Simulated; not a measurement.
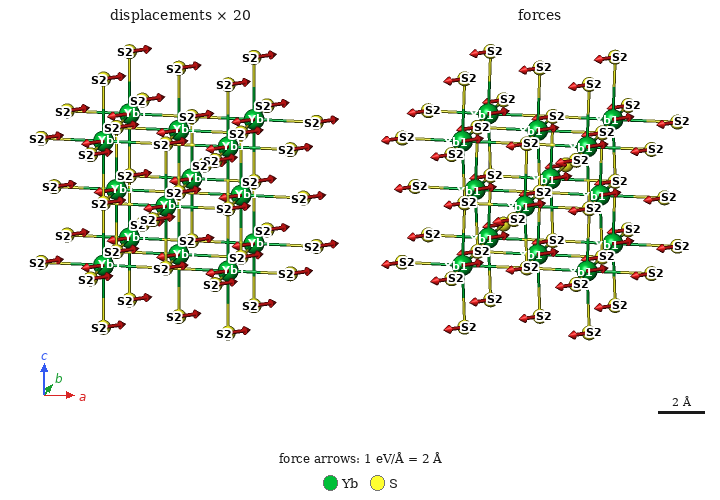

Left: solid YbS (a generated structure, set up in Fm-3m), with red arrows for the displacements applied to it. Right: the displaced structure with the computed forces. The picture is a ball-and-stick view of the conventional cell (4 times the calculation's cell), seen slightly off an axis. Lengths and directions refer to the drawn axes.

The calculation used DFT, PBE, PAW with the program's default frozen-core files, scalar-relativistic. Settings: plane-wave cutoff 420 eV; k-point mesh 13 × 13 × 13; occupations fermi dirac; smearing width 0.08 eV; no spin polarisation.

Describe the distortion and the response.

Atoms are displaced by 0.06 Å: S2 0.06 Å along [1 1 0], Yb1 0.06 Å along [−1 −1 0]. No relaxation follows. Energy change: +16.6 meV per atom. Pressure: 0.0 GPa before, 0.5 GPa after. The principal stresses (compression positive) are 0.9 GPa along [1 −1 0], 0.6 GPa along [1 1 0], none along the third axis. The largest forces, 0.57 eV/Å, act on Yb1 and S2; on S2 it points along [−1 −1 0]. The forces point straight back along the displacements (cosine −1.00). Among the bonded contacts that change: S–Yb 2.790 → 2.707 to 2.876 Å. The space group (tolerance 0.01 Å) goes from Fm-3m (No. 225) to Imm2 (No. 44).

Of two timed runs behind this (inputs of 2 atoms), the shorter took 20 s of wall time and the longer 41 s, on one thread (processor not recorded). The program was a development build.
